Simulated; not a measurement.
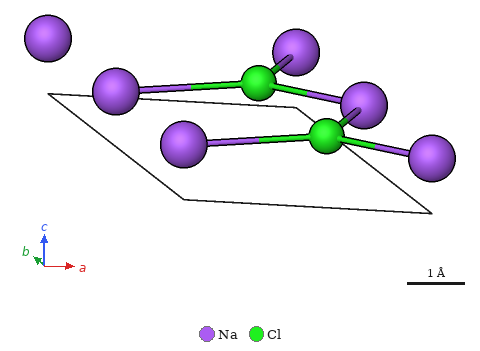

Lattice vibrations of a free-standing layer of NaCl (a generated structure), space group P-6m2 (No. 187), at the zone centre. Style: ball-and-stick. Shown: the 1 × 2 repeat of the cell, outlined in the plane, without the vacuum, slightly off an axis.

All numbers below come from DFT PBE, scalar-relativistic, plane waves, PAW.

Input
```yaml
crystal:
  lattice:
    - [4.5420091397, -3.242e-07, 0.0]
    - [-2.2710042891, 3.9334954613, 0.0]
    - [0.0, 0.0, 25.4512216]
  atoms:
    - { symbol: Na, position: [0.0, 0.0, 0.2946813366] }
    - { symbol: Cl, position: [0.6666666667, 0.3333333333, 0.2946813366] }
  periodic: [true, true, false]
basis:
  ecutwfc: 420
kpoints:
  mp_grid: { grid: [6, 6, 1] }
hamiltonian:
  xc: pbe
scf:
  occupations: { method: fixed }
output:
  eigenvalues: true
phonons:
  method: dfpt
  eigenvectors: true
  qmesh: [3, 3, 1]
  temperatures: { t_max: 1000, t_step: 100 }
  qpath:
    path:
      - [[0.0, 0.0, 0.0], [0.5, 0.0, 0.0], [0.33333333, 0.33333333, 0.0], [0.0, 0.0, 0.0], [0.0, 0.0, 0.5], [0.5, 0.0, 0.5], [0.33333333, 0.33333333, 0.5], [0.0, 0.0, 0.5]]
      - [[0.5, 0.0, 0.5], [0.5, 0.0, 0.0]]
      - [[0.33333333, 0.33333333, 0.5], [0.33333333, 0.33333333, 0.0]]
    npoints: 8
```

Launched with:
```bash
dft run input.yaml --threads 1 --pin off --max-ram 2048MiB --backend cpu --events-out ev --progress --plain --runs-dir out
```

Frequencies are those without the non-analytic (LO–TO) term.

### List the optical modes.

The calculation's cell holds 2 atoms, so there are 3 optical modes, in 2 levels. The optical modes span A₂″ + E′. No level is unstable.

| level | symmetry | frequency (cm⁻¹) | activity |
| --- | --- | --- | --- |
| 1 | A₂″ | 120 | infrared-active |
| 2 | E′ | 238 | infrared- and Raman-active |

The modes drawn as arrows (one member of each degenerate set):

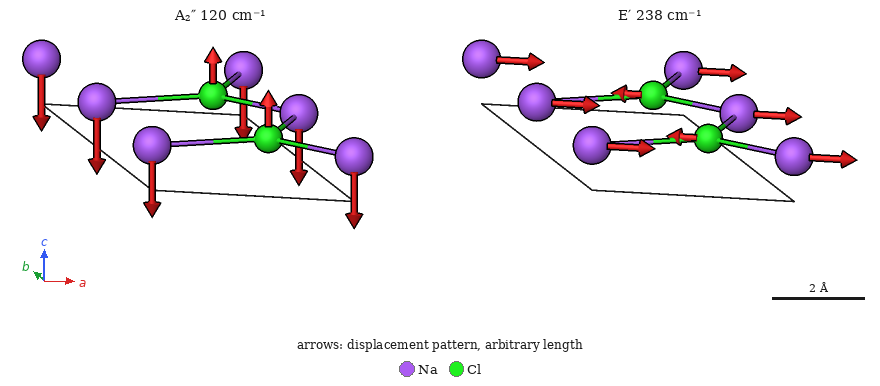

Run time: the PBE phonon run behind this took 2.4 min on one thread of Arm Neoverse V2, with a peak memory of 0.95 GiB. The host was shared, and the program was a development build.
